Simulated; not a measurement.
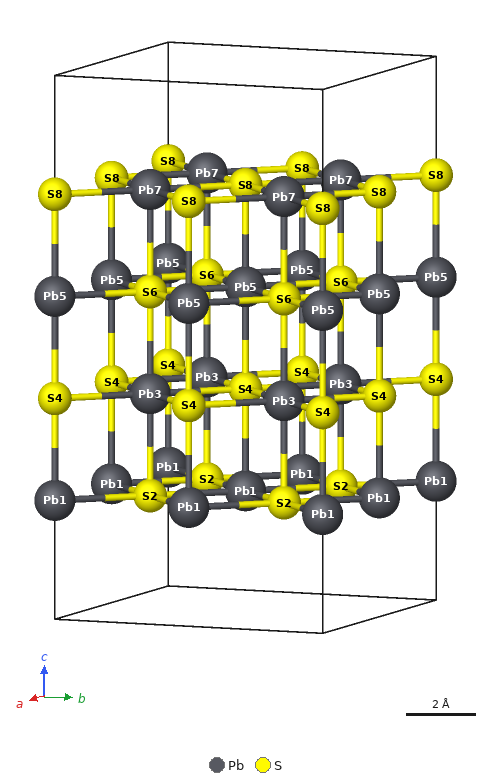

*The structure as given in the input (ball-and-stick view of the 2 × 2 repeat of the cell, with the vacuum cut short, seen slightly off an axis; atoms are numbered from 1 in the order of the input).*

Near neighbours in the crystal (not all of them lie inside the picture): Pb has 5 S at 3.00 Å; S has 5 Pb at 3.00 Å; Pb has 6 S at 3.00 Å; S has 6 Pb at 3.00 Å.

**PbS: single-point calculation**

The run: single-point calculation of PbS (slab, 8 atoms in the cell). Method and program: DFT PBE, scalar-relativistic, plane waves, PAW, no spin polarisation.

It belongs to a series of runs on one base structure; here: (1 0 0) slab cut from the bulk. Figures and captions count atoms from 1; the log counts them from 0 in places.

## Input
```yaml
crystal:
  lattice:
    - [4.2490215878, 0.0, 0.0]
    - [0.0, 4.2490215878, 0.0]
    - [0.0, 0.0, 24.0135359345]
  atoms:
    - { symbol: Pb, position: [0.0, 0.0, 0.3123238502] }
    - { symbol: S, position: [0.5, 0.5, 0.3123238502] }
    - { symbol: Pb, position: [0.5, 0.5, 0.4374412834] }
    - { symbol: S, position: [0.0, 0.0, 0.4374412834] }
    - { symbol: Pb, position: [0.0, 0.0, 0.5625587166] }
    - { symbol: S, position: [0.5, 0.5, 0.5625587166] }
    - { symbol: Pb, position: [0.5, 0.5, 0.6876761498] }
    - { symbol: S, position: [0.0, 0.0, 0.6876761498] }
basis:
  ecutwfc: 420
kpoints:
  mp_grid: { grid: [8, 8, 1] }
hamiltonian:
  xc: pbe
scf:
  occupations: { method: gaussian, width: 0.05 }
output:
  forces: true
  stress: true
  eigenvalues: true
  write_density: true
  write_potential: true
  elf: true
  volumetric_format: npy
efield:
  axis: 3
  dipole_correction: true
  ramp_width: 0.04
```

Run on 2 threads of Intel Xeon (Granite Rapids), 96 GiB of memory available, shared host.

Launched with:
```bash
dft run input.yaml --threads 2 --pin off --max-ram 4096MiB --backend cpu --events-out ev --progress --plain --runs-dir out
```

## Output
```
Engine: dft, x86_64-unknown-linux-gnu
Pseudopotentials: kind: paw
Pseudopotential: Pb, paw, valence charge 14, recommended cutoff 420 eV (normal), Pb.paw
Pseudopotential: S, paw, valence charge 6, recommended cutoff 420 eV (normal), S.paw
Functional definition: PBE
  parameter kappa = 0.804
  parameter beta = 0.06672455060314922
  exchange = pbe_x(kappa = kappa, mu = beta*pi^2/3)
  correlation = pbe_c(beta = beta)
Crystal: 8 atoms, lattice volume = 433.545 Å³
Basis set: ecut = 420 eV, 8425 PW (Γ), exchange–correlation on 60×60×324 points (8 copies of the dense FFT grid, shifted against one another)
Bands: 48, of which v1, the nominal top of the filled ones, is band 40 counted from 1 (39 counted from 0)
Symmetry: 8 space group operations
k-points: 15 of 64
Non-local potential: Pb, projectors of the file, l = 0: 2, l = 1: 2, l = 2: 2, l = 3: 2
Non-local potential: S, projectors of the file, l = 0: 2, l = 1: 2, l = 2: 2
PAW form: soft (Blöchl's): semilocal exchange-correlation on the pseudo side does not see the compensation charge
PAW one-centre angular grid: Pb, 590 points (default); XC on 64 Gauss nodes
PAW one-centre angular grid: S, 110 points (default); XC on 64 Gauss nodes
Initial density: superposition of atomic densities (neutral atoms: chi_scale 0, normalization atom), corrected by the library's trained network
Initial wavefunctions: pseudopotential atomic-orbital guess
Functional: x = pbe(κ = 0.804, μ = 0.2195149727645171), c = pbe(β = 0.06672455060314922)
SCF iter   1: F=—  HF=-51237.727945 eV  |F-HF|=—  |Δ(HF+E_count)|=         —  Δρ=1.26e-3  dr2=3.48e-2  ethr=1.77e-3  p=0.000 e·Å  D=1.22e-13 V/Å  ΔV_dip=-0.00 eV  dr2_dipole=1.08e-7  V_vac-E_F(+/−)=3.98/3.98 eV  ⟨swp⟩=7.4  Hψ=3250  notcnv=0  defer=4
efield: sawtooth ramp at fractional position 0.9800 (placed from the atoms, in the widest stretch of the axis that holds none; the zero of the levels goes with the place), width 0.0400; the density the first Hamiltonian is built on has a dipole p = 0.000 e·Å; the dipole correction subtracts the counter field D = 1.22e-13 V/Å, which shifts the + side's vacuum level by -0.00 eV against the − side's; the planar-averaged density in the ramp window peaks in size at 6.8e-6 e/Å³
preconditioner: auto → Resta (q_TF=auto, 2.059 Å⁻¹)  ε∞=2.3  [insulator: Δε(μ)=1.157 eV  Ē_g=13.785 eV  σ=0.050 eV  W_gap=1.00  n_scr=58 (ndim 8)  ℏωp=16.0 eV  f_vac=0.467  D(μ)=0.00/eV (n_scr^D=0)  ε∞_Penn≈2.3  vacuum switching on, ρ_ref=1.4e-2 e/Å³]
SCF iter   2: F=—  HF=-51237.725284 eV  |F-HF|=—  |Δ(HF+E_count)|=   2.66e-3  Δρ=8.00e-4  dr2=1.45e-2  ethr=4.34e-5  p=-0.000 e·Å  D=-6.76e-5 V/Å  ΔV_dip=0.00 eV  dr2_dipole=7.06e-7  V_vac-E_F(+/−)=4.00/4.00 eV  ⟨swp⟩=2.5  Hψ=1118  notcnv=0  defer=31
SCF iter   3: F=—  HF=-51237.723613 eV  |F-HF|=—  |Δ(HF+E_count)|=   1.67e-3  Δρ=3.07e-4  dr2=8.62e-4  ethr=1.82e-5  p=0.000 e·Å  D=3.43e-5 V/Å  ΔV_dip=-0.00 eV  dr2_dipole=2.13e-7  V_vac-E_F(+/−)=3.94/3.94 eV  ⟨swp⟩=2.0  Hψ=802  notcnv=0  defer=31
SCF iter   4: F=—  HF=-51237.723708 eV  |F-HF|=—  |Δ(HF+E_count)|=   9.47e-5  Δρ=1.19e-4  dr2=1.21e-4  ethr=1.08e-6  p=-0.000 e·Å  D=-1.03e-4 V/Å  ΔV_dip=0.00 eV  dr2_dipole=1.84e-6  V_vac-E_F(+/−)=3.92/3.91 eV  ⟨swp⟩=2.0  Hψ=890  notcnv=0  defer=31
SCF iter   5: F=—  HF=-51237.723754 eV  |F-HF|=—  |Δ(HF+E_count)|=   4.63e-5  Δρ=3.45e-5  dr2=2.26e-5  ethr=1.51e-7  p=0.001 e·Å  D=2.88e-4 V/Å  ΔV_dip=-0.01 eV  dr2_dipole=1.43e-5  V_vac-E_F(+/−)=3.89/3.90 eV  ⟨swp⟩=2.0  Hψ=996  notcnv=0  defer=31
SCF iter   6: F=—  HF=-51237.724174 eV  |F-HF|=—  |Δ(HF+E_count)|=   4.19e-4  Δρ=2.59e-5  dr2=2.12e-5  ethr=2.82e-8  p=-0.001 e·Å  D=-3.02e-4 V/Å  ΔV_dip=0.01 eV  dr2_dipole=1.55e-5  V_vac-E_F(+/−)=3.90/3.89 eV  ⟨swp⟩=2.0  Hψ=893  notcnv=0  defer=28
SCF iter   7: F=—  HF=-51237.724173 eV  |F-HF|=—  |Δ(HF+E_count)|=   1.17e-6  Δρ=9.92e-6  dr2=9.09e-7  ethr=2.65e-8  p=-0.000 e·Å  D=-4.72e-5 V/Å  ΔV_dip=0.00 eV  dr2_dipole=4.08e-7  V_vac-E_F(+/−)=3.90/3.89 eV  ⟨swp⟩=1.9  Hψ=754  notcnv=0  defer=28
SCF iter   8: F=-51237.724173 eV  HF=-51237.724173 eV  |F-HF|=3.81e-8  |Δ(HF+E_count)|=   6.08e-7  Δρ=2.39e-6  dr2=2.61e-8  ethr=1.25e-10  p=-0.000 e·Å  D=-3.88e-6 V/Å  ΔV_dip=0.00 eV  dr2_dipole=9.98e-10  V_vac-E_F(+/−)=3.89/3.89 eV  ⟨swp⟩=22.2  Hψ=6487  notcnv=0
SCF 1 converged in 8 iterations: F = -51237.724173 eV  dr2 = 2.61e-8
  greatest PAW one-centre occupation: 0.982 electrons in one spin orbital (limit 2), on the Pb atom at site 2 (counted from 0), in its partial waves of l = 2
```

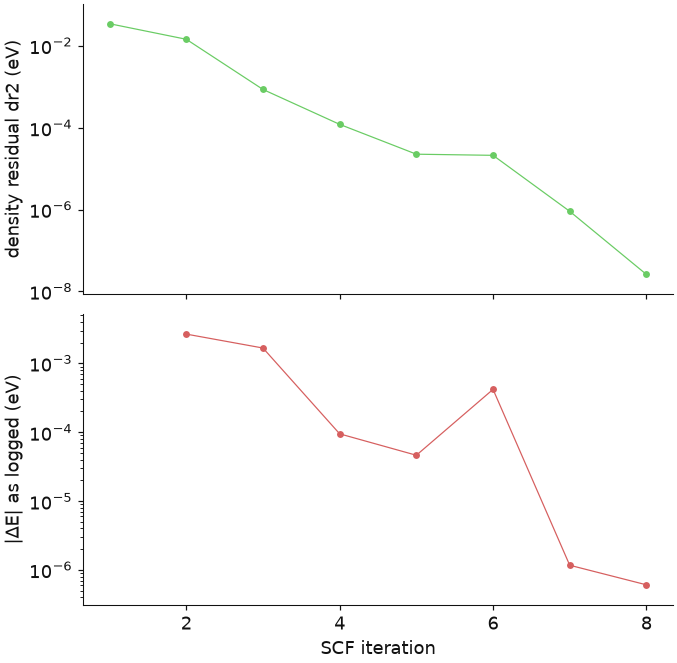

*Convergence of the self-consistent field: density residual dr2 and size of the energy change against the SCF iteration.*

The residual falls at every step.

```
WARN: The output density's exchange-correlation potential varies sharply where the density is thin. Do not read a vacuum level from v_tot or v_xc, or from such a field of the output density. On a cell that repeats whose density bears no net charge and no dipole along the vacuum's axis use v_es (v_loc + v_h of the components); under efield.dipole_correction with no amplitude use v_es + v_field, which holds any external_charges[].barrier, or the levels of the report's work_function block, which leave it out; under a non-zero efield.amplitude the vacuum is tilted and has no level; on a cell that repeats and bears such a dipole with no correction it is tilted too, and efield.dipole_correction with no amplitude gives each side of its ramp a level where efield: is served; in a cell that repeats whose density bears a net charge (total_charge, or a fill off its count) it is curved and has none; of a slab under crystal.periodic whose density bears no net charge use v_es, which has a level on each side, short of where the two are joined; of another it falls or rises all the way out and has none; of a slab beside external_charges read slab_vacuum_level instead, which it has where they leave it neutral. The grid or the basis barely resolves most such structure, and the values can differ between equally converged runs; as a rule a tighter scf.convergence.dr2_threshold does not remove it. Where the density itself ripples (under the LDA too) a higher basis.ecutwfc lessens it. The files hold the spikes' plane waves up to the density's cutoff. Files: v_tot_of_output_density and the like, and their columns of v_z.tsv (output.write_potential); v_xc_of_output_density and the like, and their columns of v_comp_z.tsv (output.write_potential_components). Measured: with its Gaussian average of σ = 0.25 Å subtracted twice, the exchange-correlation potential is over 0.1 eV at 62 of the grid points where the equally averaged density (valence and model cores) is under 1e-3 e/Å³, and 0.328 eV at the most among them, at an averaged density of 1.2e-8 e/Å³. See output.write_potential in the manual, Limitations
SCF converged after 8 iterations
Free energy (F): -51237.724173 eV
Harris-Foulkes:  -51237.724173 eV  (|F-HF|=3.81e-8)
Internal energy: -51237.724173 eV  (E = F + TS)
E sigma→0 (E₀):  -51237.724173 eV
Fermi energy:    2.084675 eV
Dipole field:    D = 0.000025 V/Å  (p = 0.000060 e·Å, saw-weighted, corrected)
Work function:   Φ+ = 3.8943 eV   Φ− = 3.8949 eV
Levels:          The Fermi level and band energies are counted from a zero that moves with the ramp; work functions are not
--- Per-component energies (eV) ---
  E_band       = -737.715869
  E_kinetic    = 1566.765608
  E_local      = -38559.115056  (includes V_loc(G=0)·N_el)
  E_nonlocal   = 1513.667875
  E_hartree    = 18479.702798
  E_xc         = -1270.259137
  E_vxc        = -876.676911  (∫ρ·V_xc dr)
  E_paw        = -44013.620664  (= ΣΔE_a)
  E_vpaw       = -1341.763576  (= ΣTr[D̂ρ^β])
  E_aug_tail   = 0.000202  (compensation charges beyond the density's cutoff)
  E_efield     = 0.000000  (sawtooth field / dipole correction)
  E_vefield    = 0.000000  (∫n·V_field dr)
  E_ewald      = 11045.134200
  E_smearing   = -0.000000  (= −TS)
  E_closure    = -0.000000  (closes the sum)
  Σ components = -51237.724173   (vs F -51237.724173, Δ=0.00e0)
--- Forces (eV/Å), atoms counted from 1 ---
  atom   1  Pb    -0.00000000     0.00000000     0.37630382
  atom   2  S      0.00000000     0.00000000     0.26626188
  atom   3  Pb     0.00000000     0.00000000    -0.39418461
  atom   4  S     -0.00000000     0.00000000    -0.44109991
  atom   5  Pb    -0.00000000     0.00000000     0.39421488
  atom   6  S     -0.00000000     0.00000000     0.44105917
  atom   7  Pb    -0.00000000     0.00000000    -0.37627602
  atom   8  S     -0.00000000     0.00000000    -0.26630929
  max |Σ_I F_I| component: 3.01e-5 eV/Å
--- Stress (GPa, compression-positive) ---
       -0.600435       0.000000       0.000000
        0.000000      -0.600435       0.000000
        0.000000       0.000000      -1.213074
  P = ⅓ Tr σ = -0.8046 GPa (-8.046 kbar)
--- Band table (eV; the first three rows and the last of 15) ---
  k-point 0: bands = ["-15.1509", "-15.1472", "-15.0707", "-15.0707", "-15.0706", "-15.0706", "-15.0381", "-15.0380", "-14.9980", "-14.9979", "-14.9811", "-14.9478", "-14.9371", "-14.9201", "-14.9098", "-14.9076", "-14.9076", "-14.8987", "-14.8813", "-14.8813", "-11.2972", "-10.8135", "-10.2374", "-9.9654", "-5.3794", "-5.3373", "-4.9181", "-4.4545", "-2.3970", "-1.2380", "-1.2380", "-0.8306", "-0.8132", "-0.8132", "-0.3519", "-0.3519", "-0.1745", "-0.1745", "0.3095", "0.6804", "3.5350", "4.3970", "5.0924", "5.7175", "6.0286", "6.4021", "6.5054", "6.5799"]
  k-point 1: bands = ["-15.1459", "-15.1426", "-15.0725", "-15.0724", "-15.0705", "-15.0704", "-15.0338", "-15.0337", "-15.0015", "-15.0015", "-14.9750", "-14.9430", "-14.9337", "-14.9176", "-14.9136", "-14.9097", "-14.9084", "-14.8992", "-14.8843", "-14.8814", "-11.2181", "-10.7451", "-10.1830", "-9.9389", "-5.6060", "-5.5639", "-5.1609", "-4.7131", "-2.3132", "-1.1165", "-1.0844", "-0.6980", "-0.6801", "-0.6087", "-0.2441", "-0.1395", "-0.0801", "0.0684", "0.2714", "0.7551", "3.4300", "4.3709", "4.8672", "5.7367", "5.8887", "5.9280", "5.9775", "6.1026"]
  k-point 2: bands = ["-15.1343", "-15.1322", "-15.0767", "-15.0766", "-15.0701", "-15.0700", "-15.0227", "-15.0226", "-15.0101", "-15.0099", "-14.9616", "-14.9303", "-14.9297", "-14.9222", "-14.9179", "-14.9092", "-14.9088", "-14.8974", "-14.8907", "-14.8823", "-10.9934", "-10.5609", "-10.0443", "-9.8887", "-6.0737", "-6.0705", "-5.7185", "-5.3024", "-2.0476", "-0.7746", "-0.7696", "-0.3812", "-0.2179", "-0.1424", "-0.0606", "0.0455", "0.1604", "0.5672", "0.6133", "0.9583", "3.1704", "3.9656", "4.4253", "4.5555", "4.8182", "5.1307", "5.1550", "5.2089"]
  k-point 14: bands = ["-15.1123", "-15.1123", "-15.0908", "-15.0908", "-15.0819", "-15.0819", "-15.0816", "-15.0816", "-15.0043", "-15.0043", "-14.9768", "-14.9767", "-14.9229", "-14.9229", "-14.8920", "-14.8920", "-14.8860", "-14.8860", "-14.8795", "-14.8795", "-9.9602", "-9.9602", "-9.4601", "-9.4600", "-5.8149", "-5.8149", "-5.4661", "-5.4660", "-2.8820", "-2.8820", "-2.3873", "-2.3873", "-1.8178", "-1.8178", "-1.4740", "-1.4740", "-0.7818", "-0.7818", "0.5569", "0.5570", "4.1468", "4.1468", "6.0710", "6.0710", "6.0820", "6.0820", "6.4827", "6.4827"]
```

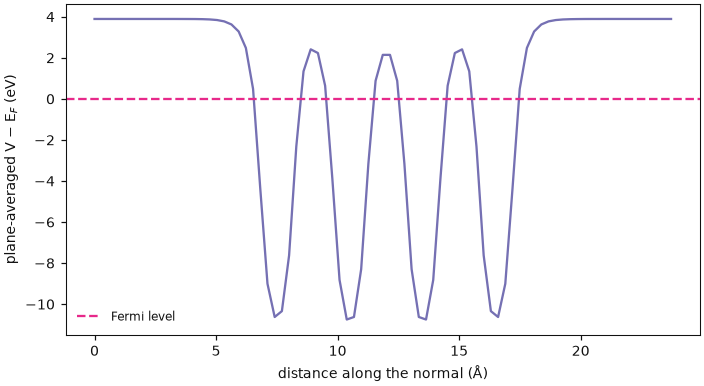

*Plane average of the electrostatic potential energy of an electron across the cell, from the Fermi level.*

The vacuum level lies 3.89 eV above the Fermi level.

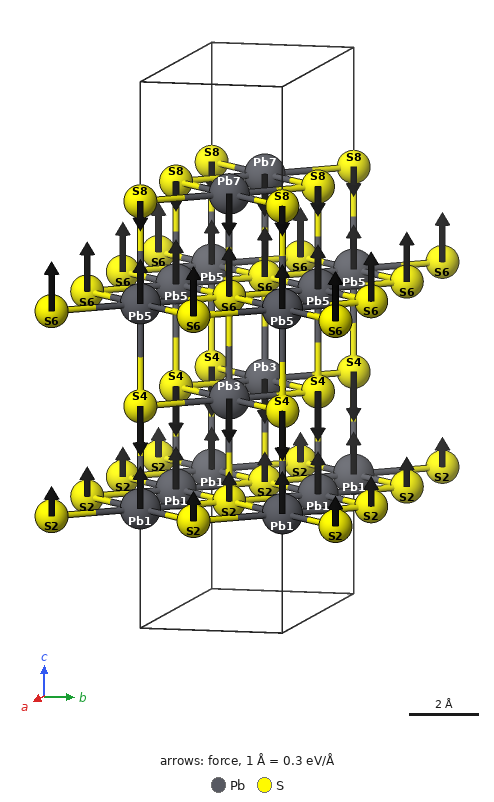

*Forces on the atoms as black arrows (ball-and-stick view of the 2 × 1 repeat of the cell, with the vacuum cut short, seen slightly off an axis; bonded neighbours outside the cell are drawn too; atoms are numbered from 1 in the order of the input).*

The largest act on S4, S6 (0.44 eV/Å); Pb3, Pb5 (0.39 eV/Å); Pb1, Pb7 (0.38 eV/Å); S2, S8 (0.27 eV/Å). The geometry is not a stationary point of this energy.

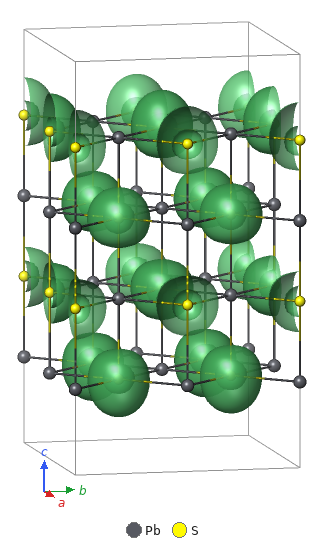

*Isosurface of the ELF at 0.75 (green), seen slightly off an axis. Only the valence region is drawn (cores and ρ < 0.01 e/Å³ removed). Sticks mark near contacts.*

Counts are for one cell; the picture repeats the cell along the surface.  Values along some short contacts: Pb–S (3.00 Å): the ELF peaks at about 0.85 in the valence shell of S, 0.8 Å from its nucleus, and drops to about 0.20 between the two atoms. The fields are those of the smooth PAW valence density.

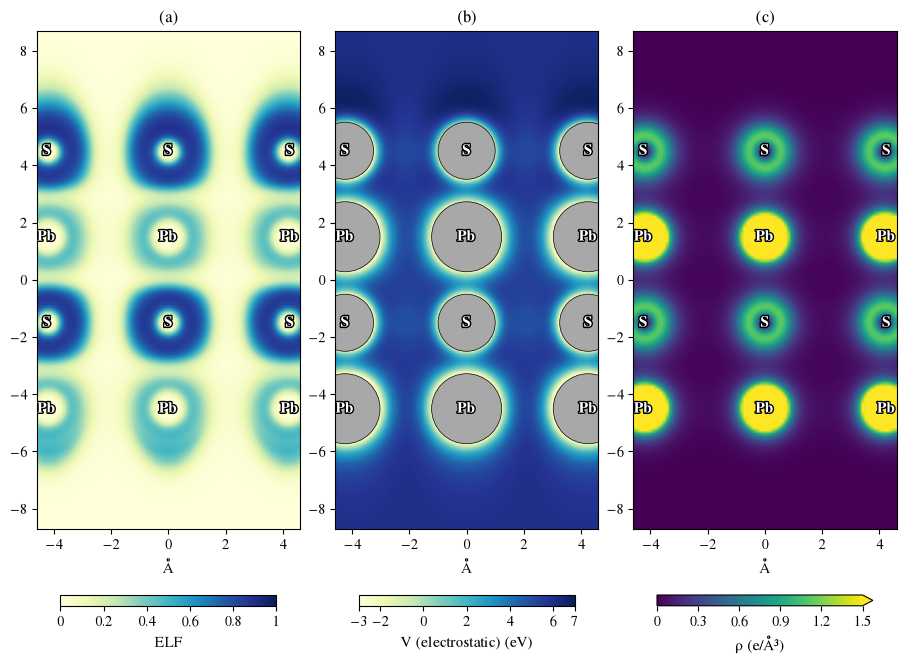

*(a) electron localisation function; (b) electrostatic potential energy of an electron; (c) valence pseudo-density on the (010) plane of the calculation cell, a cut from vacuum to vacuum. Grey discs, where drawn, cover atomic cores.*

Atoms in the plane: Pb and S. Pb–S (3.00 Å): ρ at the midpoint is about 0.21 e/Å³; the ELF peaks at about 0.85 in the valence shell of S, 0.9 Å from its nucleus, and drops to about 0.20 between the two atoms. The density dies away to nearly zero in the vacuum.

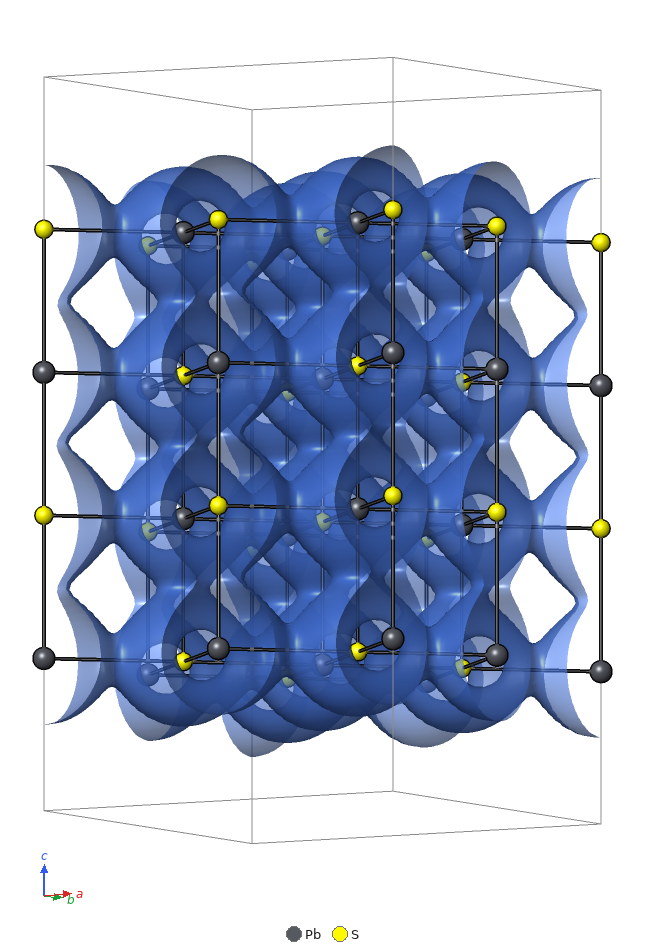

*Isosurface of the valence charge density (pseudo) at 0.15 e/Å³ (blue), seen at an oblique angle. Sticks mark near contacts.*

At this value the density is joined into sheets; it holds about 90 % of the electrons treated as valence (semicore included). On the grid the lowest density along these lines, outside the cores, is 0.21 e/Å³ (Pb–S, 3.00 Å).

## Summary

| quantity | value |
| --- | --- |
| outcome | converged |
| electrons treated | 80 |
| free energy | −51237.7242 eV |
| vacuum level above the Fermi level, top face | 3.89 eV |
| vacuum level above the Fermi level, bottom face | 3.89 eV |
| Fermi energy | 2.085 eV |
| gap on the k-point mesh | 1.12 eV |
| vacuum level above the Fermi level (upper face) | 3.89 eV |
| largest force (length of the vector) | 0.441 eV/Å |
| wall time | 11 s (CPU time 21 s) |
| peak memory | 0.74 GiB |

## Notes

The program warns: the exchange-correlation potential is rough where the density is thin. Spin–orbit coupling is left out, which matters for Pb.
